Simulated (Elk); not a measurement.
# Density-of-states calculation, with input and output: Ni (part 2 of 2)

Ni (Fm-3m, 4 atoms in the cell); DFT, PBE, all-electron APW+lo, core hole, Dirac cores, scalar-relativistic bands, spin-polarised (Elk 11.2.3 (patched build)); R·Gmax 7, 7×7×7 k-mesh, collinear spins. The structure was built on a prototype by a generator; it need not be a known phase. It belongs to a series of runs on one base structure; here: hole of 1 electron in 2p3/2 of atom 1 (Ni).

Geometry of the input (Å; fractional positions):
```
3.5194  0.0000  0.0000
0.0000  3.5194  0.0000
0.0000  0.0000  3.5194
Ni 0.0000  0.0000  0.0000
Ni 0.5000  0.5000  0.0000
Ni 0.5000  0.0000  0.5000
Ni 0.0000  0.5000  0.5000
```

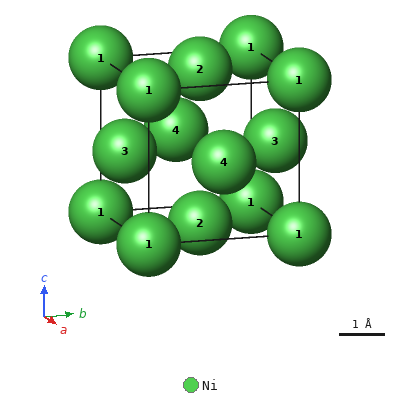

Figure 1. The structure (spheres-only view of the cell of the calculation, seen slightly off an axis; atoms are numbered from 1 in the order of the input).

**INFO.OUT, continued**
```
Energies :
 Fermi                       :     0.28751048971635
 sum of occupied eigenvalues :     -3478.9705361804
 electron kinetic            :      6149.3675756807
 core electron kinetic       :      5491.2912891307
 Coulomb                     :     -11948.661535658
 Coulomb potential           :     -9300.0438019343
 nuclear-nuclear             :     -1080.9473344229
 electron-nuclear            :     -12477.747212369
 Hartree                     :      1610.0330111340
 Madelung                    :     -7298.6396346911
 xc potential                :     -328.27953144134
 xc effective B-field        :    -0.14777100347115E-01
 external B-field            :      0.0000000000000
 exchange                    :     -247.35834414889
 correlation                 :     -5.3685603111694
 electron entropic           :    -0.37653216963911E-02
 total energy                :     -6052.0246297593
 (external B-field energy excluded from total)

Charges :
 core                        :    47.00000000
 valence                     :    65.00000000
 interstitial                :    4.118671566
 muffin-tins (core leakage)
  species : 1 (Ni_h1)
   atom 1                    :    26.99784989     (  0.5699408355E-03)
  species : 2 (Ni)
   atom 1                    :    26.96115952     (  0.6859120257E-03)
   atom 2                    :    26.96115952     (  0.6859120257E-03)
   atom 3                    :    26.96115952     (  0.6859120257E-03)
 total in muffin-tins        :    107.8813284
 total calculated charge     :    111.9966863
 total charge                :    112.0000000
 error                       :   0.3313690017E-02

Moments :
 interstitial                :   0.6919860646E-01
 muffin-tins
  species : 1 (Ni_h1)
   atom 1                    :   0.5507011491E-02
  species : 2 (Ni)
   atom 1                    :  -0.4328041386
   atom 2                    :  -0.4328041386
   atom 3                    :  -0.4328041386
 total in muffin-tins        :   -1.292905404
 total moment                :   -1.223706798

RMS change in Kohn-Sham potential (target) :   0.7426089176E-06 (  0.1000000000E-05)
Absolute change in total energy (target)   :   0.6804057193E-05 (  0.1000000000E-04)

Convergence targets achieved

┌──────────────────┐
│ Loop number : 25 │
└──────────────────┘

Energies :
 Fermi                       :     0.28751126378011
 sum of occupied eigenvalues :     -3478.9705574228
 electron kinetic            :      6149.3675924045
 core electron kinetic       :      5491.2912807785
 Coulomb                     :     -11948.661566408
 Coulomb potential           :     -9300.0438046942
 nuclear-nuclear             :     -1080.9473344229
 electron-nuclear            :     -12477.747267936
 Hartree                     :      1610.0330359510
 Madelung                    :     -7298.6396640610
 xc potential                :     -328.27956090001
 xc effective B-field        :    -0.14782156497538E-01
 external B-field            :      0.0000000000000
 exchange                    :     -247.35834850091
 correlation                 :     -5.3685601093332
 electron entropic           :    -0.37651473696466E-02
 total energy                :     -6052.0246477612
 (external B-field energy excluded from total)

Charges :
 core                        :    47.00000000
 valence                     :    65.00000000
 interstitial                :    4.118672271
 muffin-tins (core leakage)
  species : 1 (Ni_h1)
   atom 1                    :    26.99785040     (  0.5699409791E-03)
  species : 2 (Ni)
   atom 1                    :    26.96115911     (  0.6859118530E-03)
   atom 2                    :    26.96115911     (  0.6859118530E-03)
   atom 3                    :    26.96115911     (  0.6859118530E-03)
 total in muffin-tins        :    107.8813277
 total calculated charge     :    111.9966863
 total charge                :    112.0000000
 error                       :   0.3313694203E-02

Moments :
 interstitial                :   0.6923550671E-01
 muffin-tins
  species : 1 (Ni_h1)
   atom 1                    :   0.5512469363E-02
  species : 2 (Ni)
   atom 1                    :  -0.4328729397
   atom 2                    :  -0.4328729397
   atom 3                    :  -0.4328729397
 total in muffin-tins        :   -1.293106350
 total moment                :   -1.223870843

┌──────────────────────────────┐
│ Self-consistent loop stopped │
└──────────────────────────────┘

Warning : core states of species 1 leak from the muffin-tin :   0.5699409791E-03

Warning : core states of species 2 leak from the muffin-tin :   0.6859118530E-03

Wrote STATE.OUT
```

**File LINENGY.OUT**
```
Species : 1 (Ni_h1), atom : 1
 APW functions :
  l = 0, energy derivative = 0 :   0.1500000000
  l = 1, energy derivative = 0 :   0.1500000000
  l = 2, energy derivative = 0 :   0.1500000000
  l = 3, energy derivative = 0 :   0.1500000000
  l = 4, energy derivative = 0 :   0.1500000000
  l = 5, energy derivative = 0 :   0.1500000000
  l = 6, energy derivative = 0 :   0.1500000000
  l = 7, energy derivative = 0 :   0.1500000000
  l = 8, energy derivative = 0 :   0.1500000000
 local-orbital functions :
  l.o. = 1, l = 0, energy derivative = 0 :   0.1500000000
  l.o. = 1, l = 0, energy derivative = 1 :   0.1500000000
  l.o. = 2, l = 1, energy derivative = 0 :   0.1500000000
  l.o. = 2, l = 1, energy derivative = 1 :   0.1500000000
  l.o. = 3, l = 2, energy derivative = 0 :   0.1500000000
  l.o. = 3, l = 2, energy derivative = 1 :   0.1500000000
  l.o. = 4, l = 1, energy derivative = 0 :   0.1500000000
  l.o. = 4, l = 1, energy derivative = 0 :   -2.146152230
  l.o. = 5, l = 2, energy derivative = 0 :   0.1500000000
  l.o. = 5, l = 2, energy derivative = 0 :   0.2006128438
  l.o. = 6, l = 2, energy derivative = 0 :   0.1500000000
  l.o. = 6, l = 2, energy derivative = 1 :   0.1500000000
  l.o. = 6, l = 2, energy derivative = 2 :   0.1500000000

Species : 2 (Ni), atom : 1
 APW functions :
  l = 0, energy derivative = 0 :   0.1500000000
  l = 1, energy derivative = 0 :   0.1500000000
  l = 2, energy derivative = 0 :   0.1500000000
  l = 3, energy derivative = 0 :   0.1500000000
  l = 4, energy derivative = 0 :   0.1500000000
  l = 5, energy derivative = 0 :   0.1500000000
  l = 6, energy derivative = 0 :   0.1500000000
  l = 7, energy derivative = 0 :   0.1500000000
  l = 8, energy derivative = 0 :   0.1500000000
 local-orbital functions :
  l.o. = 1, l = 0, energy derivative = 0 :   0.1500000000
  l.o. = 1, l = 0, energy derivative = 1 :   0.1500000000
  l.o. = 2, l = 1, energy derivative = 0 :   0.1500000000
  l.o. = 2, l = 1, energy derivative = 1 :   0.1500000000
  l.o. = 3, l = 2, energy derivative = 0 :   0.1500000000
  l.o. = 3, l = 2, energy derivative = 1 :   0.1500000000
  l.o. = 4, l = 1, energy derivative = 0 :   0.1500000000
  l.o. = 4, l = 1, energy derivative = 0 :   -2.040531185
  l.o. = 5, l = 2, energy derivative = 0 :   0.1500000000
  l.o. = 5, l = 2, energy derivative = 0 :   0.2605482061
  l.o. = 6, l = 2, energy derivative = 0 :   0.1500000000
  l.o. = 6, l = 2, energy derivative = 1 :   0.1500000000
  l.o. = 6, l = 2, energy derivative = 2 :   0.1500000000

Species : 2 (Ni), atom : 2
 APW functions :
  l = 0, energy derivative = 0 :   0.1500000000
  l = 1, energy derivative = 0 :   0.1500000000
  l = 2, energy derivative = 0 :   0.1500000000
  l = 3, energy derivative = 0 :   0.1500000000
  l = 4, energy derivative = 0 :   0.1500000000
  l = 5, energy derivative = 0 :   0.1500000000
  l = 6, energy derivative = 0 :   0.1500000000
  l = 7, energy derivative = 0 :   0.1500000000
  l = 8, energy derivative = 0 :   0.1500000000
 local-orbital functions :
  l.o. = 1, l = 0, energy derivative = 0 :   0.1500000000
  l.o. = 1, l = 0, energy derivative = 1 :   0.1500000000
  l.o. = 2, l = 1, energy derivative = 0 :   0.1500000000
  l.o. = 2, l = 1, energy derivative = 1 :   0.1500000000
  l.o. = 3, l = 2, energy derivative = 0 :   0.1500000000
  l.o. = 3, l = 2, energy derivative = 1 :   0.1500000000
  l.o. = 4, l = 1, energy derivative = 0 :   0.1500000000
  l.o. = 4, l = 1, energy derivative = 0 :   -2.040531185
  l.o. = 5, l = 2, energy derivative = 0 :   0.1500000000
  l.o. = 5, l = 2, energy derivative = 0 :   0.2605482061
  l.o. = 6, l = 2, energy derivative = 0 :   0.1500000000
  l.o. = 6, l = 2, energy derivative = 1 :   0.1500000000
  l.o. = 6, l = 2, energy derivative = 2 :   0.1500000000

Species : 2 (Ni), atom : 3
 APW functions :
  l = 0, energy derivative = 0 :   0.1500000000
  l = 1, energy derivative = 0 :   0.1500000000
  l = 2, energy derivative = 0 :   0.1500000000
  l = 3, energy derivative = 0 :   0.1500000000
  l = 4, energy derivative = 0 :   0.1500000000
  l = 5, energy derivative = 0 :   0.1500000000
  l = 6, energy derivative = 0 :   0.1500000000
  l = 7, energy derivative = 0 :   0.1500000000
  l = 8, energy derivative = 0 :   0.1500000000
 local-orbital functions :
  l.o. = 1, l = 0, energy derivative = 0 :   0.1500000000
  l.o. = 1, l = 0, energy derivative = 1 :   0.1500000000
  l.o. = 2, l = 1, energy derivative = 0 :   0.1500000000
  l.o. = 2, l = 1, energy derivative = 1 :   0.1500000000
  l.o. = 3, l = 2, energy derivative = 0 :   0.1500000000
  l.o. = 3, l = 2, energy derivative = 1 :   0.1500000000
  l.o. = 4, l = 1, energy derivative = 0 :   0.1500000000
  l.o. = 4, l = 1, energy derivative = 0 :   -2.040531185
  l.o. = 5, l = 2, energy derivative = 0 :   0.1500000000
  l.o. = 5, l = 2, energy derivative = 0 :   0.2605482061
  l.o. = 6, l = 2, energy derivative = 0 :   0.1500000000
  l.o. = 6, l = 2, energy derivative = 1 :   0.1500000000
  l.o. = 6, l = 2, energy derivative = 2 :   0.1500000000
```

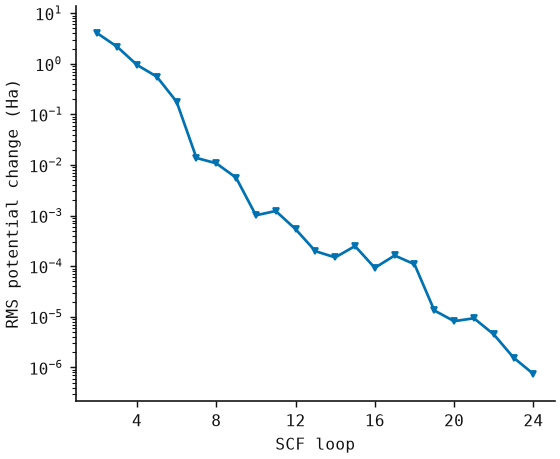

Figure 2. Convergence of the self-consistent field: RMS potential change against the SCF loop. The residual falls almost steadily, with no more than small rises.

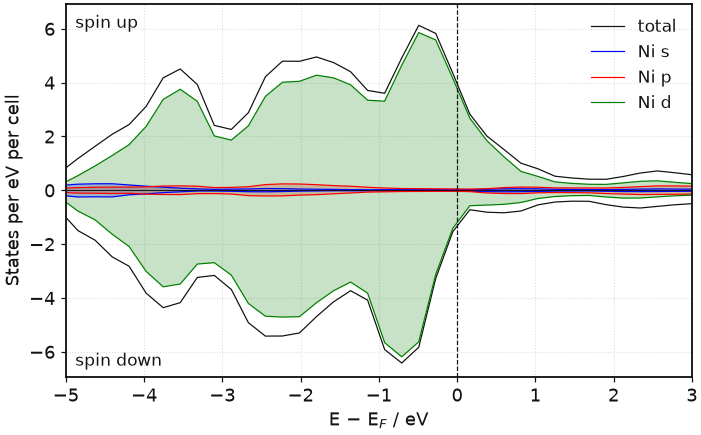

Figure 3. Density of states (resolved by atom and angular momentum inside the muffin-tin spheres), with energies from the Fermi level.

Timing: the Elk run behind this (4 atoms in its input) took 2.7 min of wall time on one thread of Arm Neoverse V1. Command: `OMP_NUM_THREADS=1 elk`. The host was shared with other jobs, which can slow a run.
